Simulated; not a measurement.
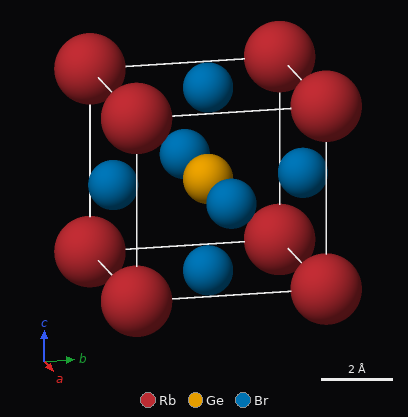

Spheres-only drawing of the structure, looking slightly off an axis. Atoms at the boundary of the conventional unit cell (the box) are drawn once for each face, edge or corner they touch.

RbGeBr3, space group P4/mmm (No. 123), a = 5.518 Å, b = 5.518 Å, c = 5.352 Å, α = 90.00°, β = 90.00°, γ = 90.00°. The initial geometry was a structure type filled with these elements by a generator (whether the compound takes this form wasn't checked). The cell was then strained or its atoms displaced on purpose. It went into a calculation with the program.

This one geometry was computed with an electronic-structure code (DFT, plane waves, PAW) at three levels of theory: PBE, HSE06 and r2SCAN. It was relaxed with r2SCAN and then strained.

### How does the band gap change with the level of theory?

PBE: a gap of 0.29 eV, direct; r2SCAN: a gap of 0.38 eV, direct; HSE06: a gap of 0.72 eV, direct.

### Collect the results in a table.

| level | cutoff (eV) | k-mesh of the run's cell | gap (eV) | pressure (GPa) |
| --- | --- | --- | --- | --- |
| PBE | 420 | 6×6×6 | 0.29 | 1.5 |
| HSE06 | 420 | 4×4×4 | 0.72 | 1.3 |
| r2SCAN | 500 | 6×6×6 | 0.38 | 0.6 |

Gaps are taken on the k-mesh, the band path or extra points of each run.

Wall times with 5 atoms in the input: PBE single point, 5.9 s; r2SCAN single point, 13 s; HSE06 single point, 1.8 min. They ran on 2 threads of Arm Neoverse V2. The times give a sense of scale, and aren't a controlled comparison. The hosts were shared, and the program was a development build.
